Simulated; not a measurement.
## Geometry relaxation of SnS (part 1 of 2)

- system: SnS (F-43m, 2 atoms in the cell)
- method: DFT, PBE, PAW with the program's default frozen-core files, scalar-relativistic, no spin polarisation

The structure was built on a prototype by a generator; it need not be a known phase. Its volume is 1.09 times that of the source entry. It belongs to a series of runs on one base structure; here: zincblende relaxed under pressure, PAW files. Figures and captions count atoms from 1; the log counts them from 0 in places.

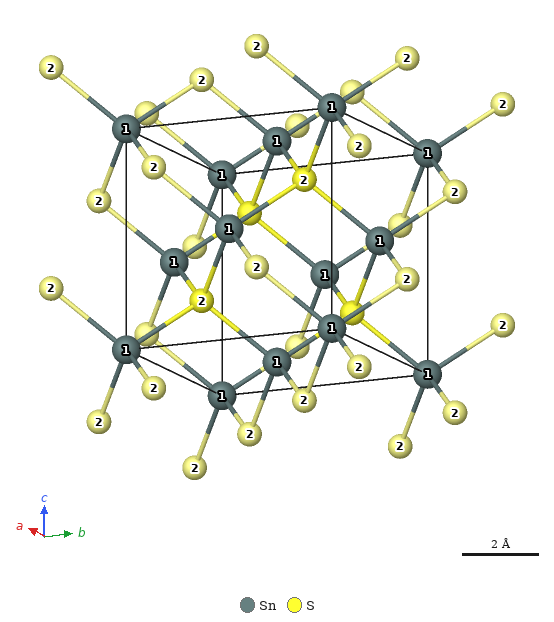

Fig. 1: The starting structure (ball-and-stick view of the cell 4 times as large as that of the calculation, set on its symmetry axes, seen at an oblique angle; neighbours outside the cell are drawn fainter; atoms are numbered from 1 in the order of the input).

Input file
```yaml
crystal:
  lattice:
    - [0.0, 3.0085375809, 3.0085375809]
    - [3.0085375809, 0.0, 3.0085375809]
    - [3.0085375809, 3.0085375809, 0.0]
  atoms:
    - { symbol: Sn, position: [0.0, 0.0, 0.0] }
    - { symbol: S, position: [0.25, 0.25, 0.25] }
kpoints:
  mp_grid: { grid: [12, 12, 12] }
scf:
  occupations: { method: fermi_dirac, width: 0.1 }
hamiltonian:
  xc: pbe
  pseudopotentials: { kind: paw }
output:
  forces: true
  stress: true
  eigenvalues: true
  write_density: true
  write_potential: true
  elf: true
  volumetric_format: npy
relax:
  f_tol: 0.005
  max_steps: 40
  cell: { p_target: 4.5, stress_tol: 0.03 }
```

Hardware: 1 thread of Intel Xeon (Granite Rapids), 64 GiB of memory available, shared host.

Launched with:
```bash
dft run input.yaml --threads 1 --pin off --max-ram 3584MiB --backend cpu --events-out ev --progress --plain --runs-dir out
```

What the program printed
```
Engine: dft, x86_64-unknown-linux-gnu
Pseudopotentials: kind: paw
Pseudopotential: Sn, paw, valence charge 14, recommended cutoff 420 eV (normal), Sn.paw
Pseudopotential: S, paw, valence charge 6, recommended cutoff 420 eV (normal), S.paw
Functional definition: PBE
  parameter kappa = 0.804
  parameter beta = 0.06672455060314922
  exchange = pbe_x(kappa = kappa, mu = beta*pi^2/3)
  correlation = pbe_c(beta = beta)
Crystal: 2 atoms, lattice volume = 54.462 Å³
Basis set: ecut = 420 eV, 1067 PW (Γ), exchange–correlation on 60×60×60 points (8 copies of the dense FFT grid, shifted against one another)
Bands: 14, of which v1, the nominal top of the filled ones, is band 10 counted from 1 (9 counted from 0)
Symmetry: 24 space group operations
Space group: F-43m (ITA 216), of the structure as read, at distance tolerance 3.8e-5 Å
k-points: 72 of 1728 (time reversal used)
Non-local potential: Sn, projectors of the file, l = 0: 2, l = 1: 2, l = 2: 2, l = 3: 2
Non-local potential: S, projectors of the file, l = 0: 2, l = 1: 2, l = 2: 2
PAW form: soft (Blöchl's): semilocal exchange-correlation on the pseudo side does not see the compensation charge
PAW one-centre angular grid: Sn, 590 points (default); XC on 64 Gauss nodes
PAW one-centre angular grid: S, 110 points (default); XC on 64 Gauss nodes
Initial density: superposition of atomic densities (neutral atoms: chi_scale 0, normalization atom), corrected by the library's trained network
Initial wavefunctions: pseudopotential atomic-orbital guess
Functional: x = pbe(κ = 0.804, μ = 0.2195149727645171), c = pbe(β = 0.06672455060314922)
SCF iter   1: F=—  HF=-6926.149633 eV  |F-HF|=—  |Δ(HF+E_count)|=         —  Δρ=1.36e-3  dr2=1.18e-3  ethr=1.77e-3  ⟨swp⟩=5.7  Hψ=6054  notcnv=0
preconditioner: auto → Kerker (q_TF=auto, 2.309 Å⁻¹)  [metal: Δε(μ)=0.096 eV  Ē_g=17.575 eV  σ=0.100 eV  W_gap=0.23  n_scr=14 (ndim 8)  ℏωp=22.5 eV  f_vac=0.014  D(μ)=0.72/eV (n_scr^D=0)]
SCF iter   2: F=—  HF=-6926.148952 eV  |F-HF|=—  |Δ(HF+E_count)|=   6.81e-4  Δρ=1.06e-3  dr2=4.26e-4  ethr=5.90e-6  ⟨swp⟩=2.0  Hψ=2311  notcnv=0
SCF iter   3: F=—  HF=-6926.149128 eV  |F-HF|=—  |Δ(HF+E_count)|=   1.76e-4  Δρ=3.18e-4  dr2=7.00e-5  ethr=2.13e-6  ⟨swp⟩=2.4  Hψ=1760  notcnv=0
SCF iter   4: F=—  HF=-6926.149164 eV  |F-HF|=—  |Δ(HF+E_count)|=   3.64e-5  Δρ=1.62e-4  dr2=1.67e-5  ethr=3.50e-7  ⟨swp⟩=2.0  Hψ=1309  notcnv=0
SCF iter   5: F=—  HF=-6926.149168 eV  |F-HF|=—  |Δ(HF+E_count)|=   3.83e-6  Δρ=3.07e-5  dr2=1.18e-6  ethr=8.36e-8  ⟨swp⟩=2.0  Hψ=1742  notcnv=0
SCF iter   6: F=—  HF=-6926.149169 eV  |F-HF|=—  |Δ(HF+E_count)|=   1.04e-6  Δρ=2.20e-5  dr2=2.14e-7  ethr=5.88e-9  ⟨swp⟩=3.0  Hψ=1750  notcnv=0
SCF iter   7: F=-6926.149169 eV  HF=-6926.149169 eV  |F-HF|=8.22e-10  |Δ(HF+E_count)|=   5.82e-8  Δρ=3.06e-6  dr2=7.31e-9  ethr=5.00e-10  ⟨swp⟩=9.8  Hψ=7774  notcnv=0
SCF 1 converged in 7 iterations: F = -6926.149169 eV  dr2 = 7.31e-9
  greatest PAW one-centre occupation: 0.992 electrons in one spin orbital (limit 2), on the Sn atom at site 0 (counted from 0), in its partial waves of l = 2
relax step   1: F+E_penalty+E_count = -6926.14916935 eV  Δ(F+E_penalty+E_count) = +0.000e0 eV  max|allowed force component| = 8.512e-16 eV/Å  Δτ_max = 0.0000 Å  P = +12.177 GPa  Ω = 54.462 Å³  (7 SCF iters, dr2 threshold 1.00e-7 eV, accepted)
Crystal: 2 atoms, lattice volume = 62.781 Å³
Basis set: ecut = 420 eV, 1243 PW (Γ), exchange–correlation on 60×60×60 points (8 copies of the dense FFT grid, shifted against one another)
Initial density: handed on by an earlier stage of this run
Initial wavefunctions: those handed on with the density
iter 1 solved again at ethr=5.29e-5 eV; its pass at ethr=3.10e-3 eV (dr2=1.06e-2 eV) is discarded
SCF iter   1: F=—  HF=-6926.552737 eV  |F-HF|=—  |Δ(HF+E_count)|=         —  Δρ=2.97e-3  dr2=1.03e-2  ethr=5.29e-5  ⟨swp⟩=1.0  Hψ=7884  notcnv=0
preconditioner: auto → Kerker (q_TF=auto, 2.255 Å⁻¹)  [metal: Δε(μ)=0.105 eV  Ē_g=17.143 eV  σ=0.100 eV  W_gap=0.26  n_scr=14 (ndim 8)  ℏωp=21.0 eV  f_vac=0.093  D(μ)=0.44/eV (n_scr^D=0)]
SCF iter   2: F=—  HF=-6926.551384 eV  |F-HF|=—  |Δ(HF+E_count)|=   1.35e-3  Δρ=1.72e-3  dr2=3.62e-3  ethr=5.16e-5  ⟨swp⟩=1.0  Hψ=1008  notcnv=0
SCF iter   3: F=—  HF=-6926.550681 eV  |F-HF|=—  |Δ(HF+E_count)|=   7.03e-4  Δρ=4.89e-4  dr2=3.91e-4  ethr=1.81e-5  ⟨swp⟩=1.9  Hψ=1101  notcnv=0
SCF iter   4: F=—  HF=-6926.550746 eV  |F-HF|=—  |Δ(HF+E_count)|=   6.48e-5  Δρ=1.84e-4  dr2=4.12e-5  ethr=1.95e-6  ⟨swp⟩=2.1  Hψ=1317  notcnv=0
SCF iter   5: F=—  HF=-6926.550844 eV  |F-HF|=—  |Δ(HF+E_count)|=   9.84e-5  Δρ=6.27e-5  dr2=4.09e-6  ethr=2.06e-7  ⟨swp⟩=2.0  Hψ=1383  notcnv=0
SCF iter   6: F=—  HF=-6926.550856 eV  |F-HF|=—  |Δ(HF+E_count)|=   1.17e-5  Δρ=1.90e-5  dr2=2.90e-7  ethr=2.04e-8  ⟨swp⟩=2.9  Hψ=1773  notcnv=0
SCF iter   7: F=-6926.550857 eV  HF=-6926.550857 eV  |F-HF|=9.25e-8  |Δ(HF+E_count)|=   6.33e-7  Δρ=6.34e-6  dr2=3.62e-8  ethr=1.00e-9  ⟨swp⟩=11.1  Hψ=7872  notcnv=0
SCF 2 converged in 7 iterations: F = -6926.550857 eV  dr2 = 3.62e-8
relax step   2: F+E_penalty+E_count = -6926.55085679 eV  Δ(F+E_penalty+E_count) = -4.017e-1 eV  max|allowed force component| = 7.587e-16 eV/Å  Δτ_max = 0.0000 Å  P = +4.073 GPa  Ω = 62.781 Å³  energy of the carried Pulay correction = -1.589e-3 eV  (7 SCF iters, dr2 threshold 2.00e-7 eV, accepted)
Crystal: 2 atoms, lattice volume = 62.281 Å³
iter 1 solved again at ethr=3.22e-7 eV; its pass at ethr=3.10e-3 eV (dr2=6.44e-5 eV) is discarded
SCF iter   1: F=—  HF=-6926.537608 eV  |F-HF|=—  |Δ(HF+E_count)|=         —  Δρ=1.54e-4  dr2=3.04e-5  ethr=3.22e-7  ⟨swp⟩=3.3  Hψ=6961  notcnv=0
preconditioner: auto → Kerker (q_TF=auto, 2.258 Å⁻¹)  [metal: Δε(μ)=0.104 eV  Ē_g=17.203 eV  σ=0.100 eV  W_gap=0.24  n_scr=14 (ndim 8)  ℏωp=21.0 eV  f_vac=0.079  D(μ)=0.49/eV (n_scr^D=0)]
SCF iter   2: F=—  HF=-6926.537635 eV  |F-HF|=—  |Δ(HF+E_count)|=   2.79e-5  Δρ=9.51e-5  dr2=1.22e-5  ethr=1.52e-7  ⟨swp⟩=1.0  Hψ=1008  notcnv=0
SCF iter   3: F=—  HF=-6926.537632 eV  |F-HF|=—  |Δ(HF+E_count)|=   3.05e-6  Δρ=2.79e-5  dr2=1.34e-6  ethr=6.09e-8  ⟨swp⟩=1.9  Hψ=1092  notcnv=0
SCF iter   4: F=-6926.537633 eV  HF=-6926.537633 eV  |F-HF|=1.71e-7  |Δ(HF+E_count)|=   2.02e-7  Δρ=1.10e-5  dr2=1.46e-7  ethr=1.00e-9  ⟨swp⟩=7.8  Hψ=7483  notcnv=0
SCF 3 converged in 4 iterations: F = -6926.537633 eV  dr2 = 1.46e-7
relax step   3: F+E_penalty+E_count = -6926.53763277 eV  Δ(F+E_penalty+E_count) = +1.322e-2 eV  max|allowed force component| = 6.476e-16 eV/Å  Δτ_max = 0.0000 Å  P = +4.453 GPa  Ω = 62.281 Å³  energy of the carried Pulay correction = -1.500e-3 eV  (4 SCF iters, dr2 threshold 2.00e-7 eV, accepted)
Crystal: 2 atoms, lattice volume = 62.220 Å³
iter 1 solved again at ethr=5.01e-9 eV; its pass at ethr=3.10e-3 eV (dr2=1.00e-6 eV) is discarded
SCF iter   1: F=—  HF=-6926.535909 eV  |F-HF|=—  |Δ(HF+E_count)|=         —  Δρ=1.87e-5  dr2=5.32e-7  ethr=5.01e-9  ⟨swp⟩=3.2  Hψ=6937  notcnv=0
preconditioner: auto → Kerker (q_TF=auto, 2.258 Å⁻¹)  [metal: Δε(μ)=0.102 eV  Ē_g=17.203 eV  σ=0.100 eV  W_gap=0.24  n_scr=14 (ndim 8)  ℏωp=21.1 eV  f_vac=0.079  D(μ)=0.50/eV (n_scr^D=0)]
SCF iter   2: F=—  HF=-6926.535941 eV  |F-HF|=—  |Δ(HF+E_count)|=   3.23e-5  Δρ=1.38e-5  dr2=3.14e-7  ethr=2.66e-9  ⟨swp⟩=1.0  Hψ=1008  notcnv=0
SCF iter   3: F=—  HF=-6926.535941 eV  |F-HF|=—  |Δ(HF+E_count)|=   1.34e-7  Δρ=3.89e-6  dr2=2.31e-8  ethr=1.57e-9  ⟨swp⟩=2.1  Hψ=1311  notcnv=0
SCF iter   4: F=-6926.535941 eV  HF=-6926.535941 eV  |F-HF|=2.82e-9  |Δ(HF+E_count)|=   3.22e-8  Δρ=1.13e-6  dr2=9.51e-10  ethr=2.72e-11  ⟨swp⟩=8.1  Hψ=5465  notcnv=0
SCF 4 converged in 4 iterations: F = -6926.535941 eV  dr2 = 9.51e-10
relax step   4: F+E_penalty+E_count = -6926.53594130 eV  Δ(F+E_penalty+E_count) = +1.691e-3 eV  max|allowed force component| = 7.216e-16 eV/Å  Δτ_max = 0.0000 Å  P = +4.500 GPa  Ω = 62.220 Å³  energy of the carried Pulay correction = -1.489e-3 eV  (4 SCF iters, dr2 threshold 5.45e-9 eV, accepted)
Initial wavefunctions: pseudopotential atomic-orbital guess (no wavefunctions were taken with the density)
iter 1 solved again at ethr=3.36e-7 eV; its pass at ethr=3.10e-3 eV (dr2=6.72e-5 eV) is discarded
SCF iter   1: F=—  HF=-6926.537331 eV  |F-HF|=—  |Δ(HF+E_count)|=         —  Δρ=9.79e-5  dr2=8.81e-7  ethr=3.36e-7  ⟨swp⟩=2.9  Hψ=8632  notcnv=0
preconditioner: auto → Kerker (q_TF=auto, 2.258 Å⁻¹)  [metal: Δε(μ)=0.102 eV  Ē_g=17.203 eV  σ=0.100 eV  W_gap=0.24  n_scr=14 (ndim 8)  ℏωp=21.1 eV  f_vac=0.080  D(μ)=0.50/eV (n_scr^D=0)]
SCF iter   2: F=—  HF=-6926.537365 eV  |F-HF|=—  |Δ(HF+E_count)|=   3.43e-5  Δρ=4.89e-5  dr2=2.38e-7  ethr=4.41e-9  ⟨swp⟩=2.0  Hψ=1729  notcnv=0
SCF iter   3: F=—  HF=-6926.537366 eV  |F-HF|=—  |Δ(HF+E_count)|=   1.06e-6  Δρ=1.23e-5  dr2=3.18e-8  ethr=1.19e-9  ⟨swp⟩=3.0  Hψ=1797  notcnv=0
SCF iter   4: F=—  HF=-6926.537366 eV  |F-HF|=—  |Δ(HF+E_count)|=   5.11e-8  Δρ=1.08e-6  dr2=1.14e-9  ethr=1.59e-10  ⟨swp⟩=2.0  Hψ=1356  notcnv=0
SCF iter   5: F=—  HF=-6926.537366 eV  |F-HF|=—  |Δ(HF+E_count)|=  5.19e-10  Δρ=4.69e-7  dr2=3.32e-10  ethr=5.72e-12  ⟨swp⟩=3.0  Hψ=1791  notcnv=0
SCF iter   6: F=—  HF=-6926.537366 eV  |F-HF|=—  |Δ(HF+E_count)|=  1.85e-10  Δρ=1.84e-7  dr2=4.06e-11  ethr=1.66e-12  ⟨swp⟩=2.0  Hψ=1280  notcnv=0
SCF iter   7: F=-6926.537366 eV  HF=-6926.537366 eV  |F-HF|=1.82e-12  |Δ(HF+E_count)|=  6.46e-11  Δρ=5.21e-8  dr2=1.25e-12  ethr=1.00e-12  ⟨swp⟩=6.2  Hψ=4192  notcnv=0
SCF 5 converged in 7 iterations: F = -6926.537366 eV  dr2 = 1.25e-12
relax step   5: F+E_penalty+E_count = -6926.53736622 eV  Δ(F+E_penalty+E_count) = -1.425e-3 eV  max|allowed force component| = 7.587e-16 eV/Å  Δτ_max = 0.0000 Å  P = +4.498 GPa  Ω = 62.220 Å³  stress off target by 2.07e-3 GPa  SCF on the basis re-selected at this cell (its energy is not comparable with the rows above)  (7 SCF iters)
```

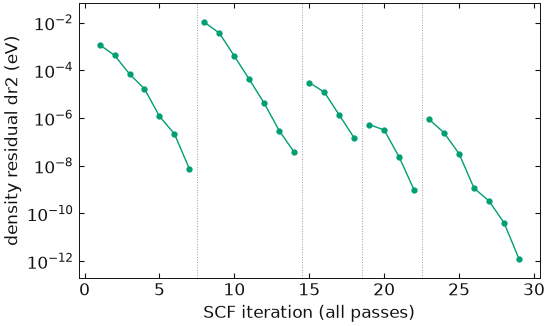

Fig. 2: Convergence of the self-consistent field: density residual dr2 against the SCF iteration. The dotted lines part the SCF passes of the relaxation: geometry steps, rejected trials and re-solves on a re-selected basis. The 5 passes take 4 to 7 iterations each, 29 in all.

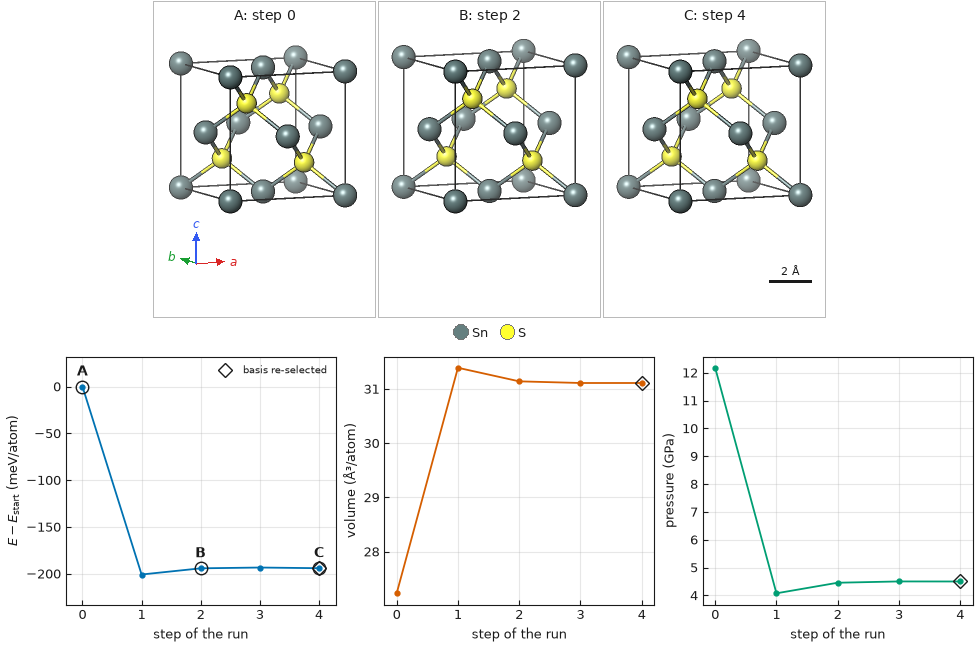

Fig. 3: Frames of the relaxation (ball-and-stick view of the cell 4 times as large as that of the calculation, set on its symmetry axes, seen slightly off an axis) above the curves, on which the letters mark them (the first geometry is step 0 here and step 1 in the log).

Cost: the run behind this (2 atoms in its input) needed 26 s of wall time on one thread of Intel Xeon 6975P-C (Granite Rapids). The machine was shared, and the program was a development build.
